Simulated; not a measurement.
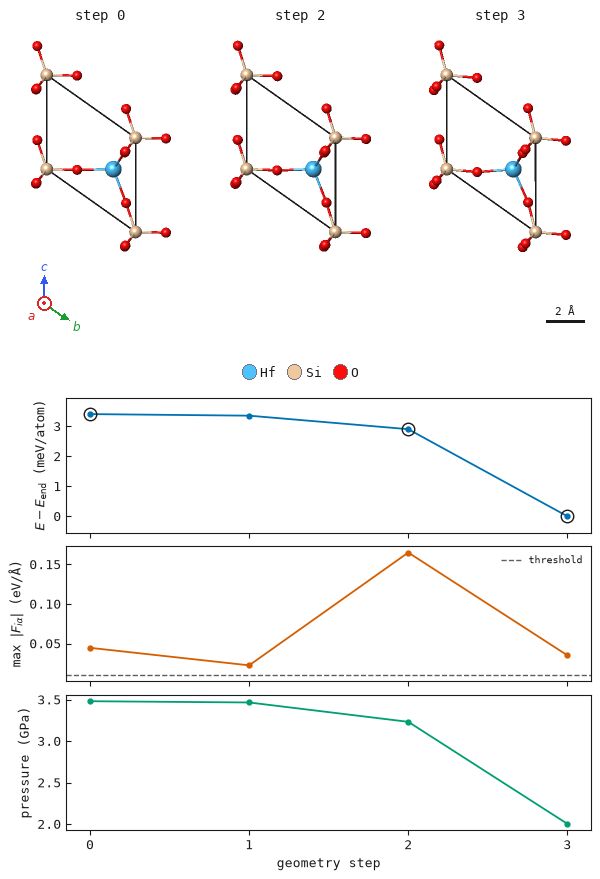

Frames of a relaxation of a crystal of HfSiO4 (a generated structure, set up in I-4), marked on the history of the run. The picture is a ball-and-stick view of the cell of the calculation, seen along the a axis.

All numbers below come from DFT PBE, scalar-relativistic, plane waves, PAW.

Input file:
```yaml
crystal:
  lattice:
    - [-2.8867519978, 2.8867519978, 4.0900735343]
    - [2.8867519978, -2.8867519978, 4.0900735343]
    - [2.8867519978, 2.8867519978, -4.0900735343]
  atoms:
    - { symbol: Hf, position: [0.25, 0.75, 0.5] }
    - { symbol: Si, position: [0.0, 0.0, 0.0] }
    - { symbol: O, position: [0.6575242817, 0.8785782444, 0.7643296439] }
    - { symbol: O, position: [0.1214217556, 0.8857513996, 0.7789460374] }
    - { symbol: O, position: [0.1142486004, 0.8931946378, 0.2356703561] }
    - { symbol: O, position: [0.1068053622, 0.3424757183, 0.2210539626] }
basis:
  ecutwfc: 420
kpoints:
  mp_grid: { grid: [6, 6, 6] }
hamiltonian:
  xc: pbe
scf:
  occupations: { method: gaussian, width: 0.02 }
output:
  forces: true
  stress: true
  eigenvalues: true
relax:
  adjacent_minimum: "off"
  f_tol: 0.01
  max_steps: 30
  cell: { stress_tol: 0.1, fix: [volume] }
```

Command:
```bash
dft run input.yaml --threads 1 --pin off --max-ram 2560MiB --backend cpu --events-out ev --progress --plain --runs-dir out
```

Describe the path.

Answer. The run was cut off at its time limit before it had confirmed the relaxation, so the last structure need not be the relaxed one. The largest moves relative to the cell, 0.13 Å, are those of O3, O4, O5 and O6. O3 goes along [0 −1 −1]. Si and Hf stay in place. The drawn cell changes at constant volume: a = b = c 5.779 → 5.780 Å (0.0 %). Some distances before and after: Si2–O3 1.616 → 1.624 Å, Hf1–O3 1.923 → 1.931 Å. Among the angles between lasting bonds that change: Hf1–O3–Si2 177.2° → 168.6°. The space group stays I-4 (No. 82). The energy falls by 3.4 meV per atom in 3 geometry steps. Largest force component: 0.045 eV/Å at the start, 0.035 eV/Å at the end. The pressure goes from 3.48 to 2.00 GPa. From step 0 to 2: O atoms move most (0.04 Å), energy −0.5 meV per atom. From step 2 to 3: O atoms move most (0.10 Å), energy −2.9 meV per atom.

| step | E − E(0), meV/atom | largest force component, eV/Å | pressure, GPa |
| --- | --- | --- | --- |
| 0 | 0.00 | 0.0446 | 3.48 |
| 1 | -0.05 | 0.0224 | 3.47 |
| 2 | -0.50 | 0.1650 | 3.23 |
| 3 | -3.41 | 0.0351 | 2.00 |

The PBE fixed-volume relaxation behind this (6 atoms in its input) was stopped at its time limit after 2.7 min of wall time on one thread of Intel Xeon at 2.5 GHz (Skylake/Cascade Lake), with a peak memory of 0.47 GiB. The host was shared with other jobs. The program was a development build.
